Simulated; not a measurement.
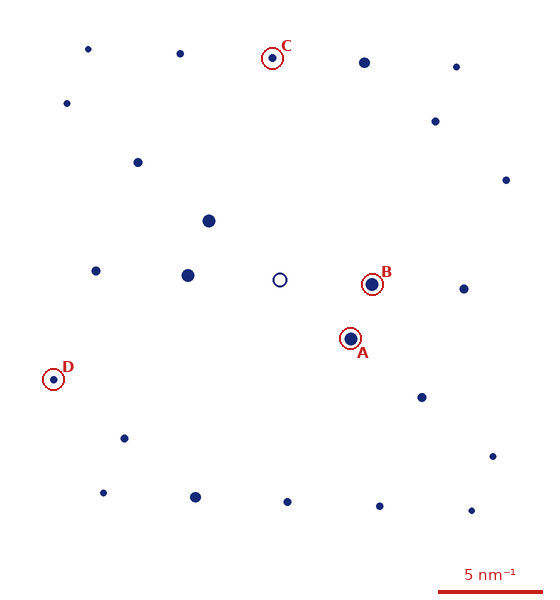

Computed electron diffraction pattern, 200 kV, single scattering only, B = 0.5 Å². The zone axis points towards the electron source and the pattern is seen from the source side.

Crystal: Ir, space group Pm-3n (No. 223), a = 5.032 Å. Structure: the end point of a relaxation with the program, DFT, BLYP, plane waves (420 eV) with PAW, scalar-relativistic; the starting structure was generated, so it need not be a known form of this composition.

Spot A is indexed -1 0 2 and spot B 0 -1 2.

Q: What are the indices of the remaining marked spots?

A: C = −4A + 3B = 4 -3 -2 (d = 0.934 Å). D = 2A − 4B = -2 4 -4 (d = 0.839 Å).

Q: Which zone axis is this?

A: The cross product of A and B is parallel to [221]; every spot obeys hu + kv + lw = 0.

Q: What are the spacings of A and B and the angle between them?

A: d(A) = 2.250 Å, d(B) = 2.250 Å, and the angle is 36.9°.

Cost: the BLYP relaxation behind this (8 atoms in its input) took 12 s on 4 threads of Arm Neoverse V1, with a peak memory of 0.54 GiB. The host was shared with other jobs. The program was a development build.
